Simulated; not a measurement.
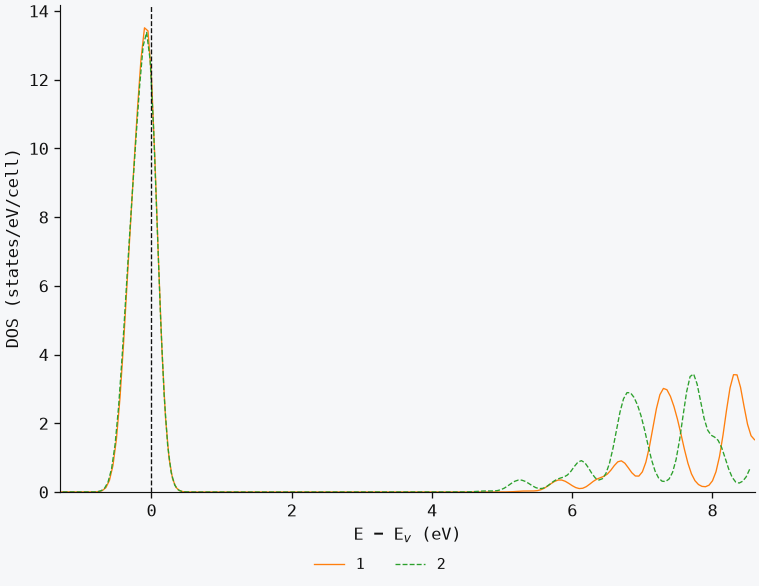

Total densities of states of KCl, space group Imm2 (No. 44), 2 atoms in the cell, zincblende type, shear (xy) strain +1.2%, by two methods on the same cell. The curves are built from the levels of the k mesh with Gaussians 0.3 eV wide, which also blur the band edges. Each is counted from its own valence-band top.

Q: Which curve is which? The methods: r2SCAN, PBE.

A: 1 is r2SCAN; 2 is PBE. r2SCAN gives a gap of 5.34 eV and PBE gives a gap of 4.77 eV.

Settings. r2SCAN: DFT, r2SCAN, plane waves, PAW, no spin polarisation, 6×6×6 k mesh, 500 eV cutoff. PBE: DFT, PBE, plane waves, PAW, no spin polarisation, 6×6×6 k mesh, 420 eV cutoff, Fermi-Dirac smearing of 0.02 eV.

Wall-clock times with 2 atoms in the input: PBE single point, 3.4 s; r2SCAN single point, 7.8 s. They ran on 4 threads (processor not recorded). The times give a sense of scale, and aren't a controlled comparison. The program was a development build.
